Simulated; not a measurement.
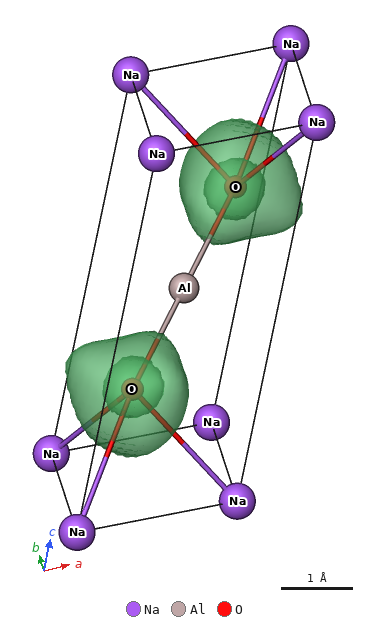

Figure 1: NaAlO2. Isosurface of the electron localisation function at 0.75 (green), seen at an oblique angle. Only the valence region is drawn (cores and ρ < 0.01 e/Å³ removed). Sticks mark near contacts.

Space group P-1; started from the I-III-VI2 or I-V-VI2 ordering on rocksalt lattice prototype, which need not be the ambient phase; changed on purpose from its base cell (shear xy strain +2.8%).

Level of theory: DFT, HSE06, plane waves, PAW.

Identify the bonds, lone pairs and shells in this picture.

Answer. The ELF exceeds this value in two regions on O in which the atom's valence shell and bonds are merged, counted in one cell of 4 atoms. Any copies at cell faces, edges or corners count once. Along the contacts the grid gives the following. Al–O (1.91 Å): the ELF peaks at about 0.85 in the valence shell of O, 0.7 Å from its nucleus, and is about 0.80 at the midpoint. Na–O (2.32 Å): the ELF peaks at about 0.85 in the valence shell of O, 0.6 Å from its nucleus, and is about 0.15 at the midpoint (a closed-shell, largely ionic contact).

Cost: the HSE06 single point behind this (4 atoms in its input) took 78 s on 4 threads of AMD EPYC 9R45 (Zen 5). The command was `dft run input.yaml --threads 4 --pin off --max-ram 3686MiB --backend cpu --events-out ev --progress --plain --runs-dir out`. The host was shared with other jobs. The program was a development build.
